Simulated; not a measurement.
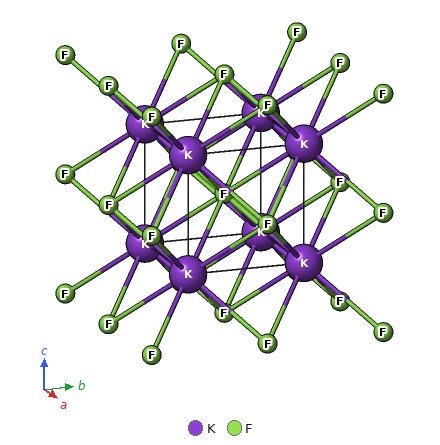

View slightly off an axis, drawn as a ball-and-stick model. The conventional unit cell is outlined; an atom on or near a face, edge or corner is repeated at each equivalent position. Atoms just outside the outline that bond to atoms inside are added.

KF, caesium chloride (CsCl, B2) type, space group Pm-3m (No. 221), a = 3.123 Å, b = 3.123 Å, c = 3.123 Å, α = 90.00°, β = 90.00°, γ = 90.00°. Its origin is a structure type filled with these elements by a generator (whether the compound takes this form wasn't checked). The cell was then strained or its atoms displaced on purpose. It was run through an electronic-structure code as a DFT input.

This one geometry was computed with an electronic-structure code (DFT, plane waves, PAW) at three levels of theory: HSE06, r2SCAN and PBE. It was relaxed with r2SCAN and then strained.

> Which level gives the highest pressure at this volume, and what does that say about its equilibrium volume?

Highest: PBE (5.7 GPa), which points to the largest equilibrium volume. Lowest, with the smallest volume: r2SCAN (2.6 GPa). Levels within 0.5 GPa of each other can't be told apart.

> How does the band gap change with the level of theory?

PBE: a gap of 7.24 eV, indirect; r2SCAN: a gap of 8.18 eV, indirect; HSE06: a gap of 9.38 eV, indirect.

> Collect the results in a table.

| level | cutoff (eV) | k-mesh of the run's cell | gap (eV) | pressure (GPa) |
| --- | --- | --- | --- | --- |
| HSE06 | 420 | 6×6×6 | 9.38 | 4.3 |
| r2SCAN | 500 | 8×8×8 | 8.18 | 2.6 |
| PBE | 420 | 8×8×8 | 7.24 | 5.7 |

Gaps are taken on the k-mesh, the band path or extra points of each run.

Wall times with 2 atoms in the input: PBE single point, 0.42 s; r2SCAN single point, 0.87 s; HSE06 single point, 8.9 s. They ran on 4 threads of Arm Neoverse V2. Launch command: `dft run input.yaml --threads 4 --pin off --max-ram 3686MiB --backend cpu --events-out ev --progress --plain --runs-dir out`. The times give a sense of scale, and aren't a controlled comparison. The hosts were shared, so the times are rough. The program was a development build.
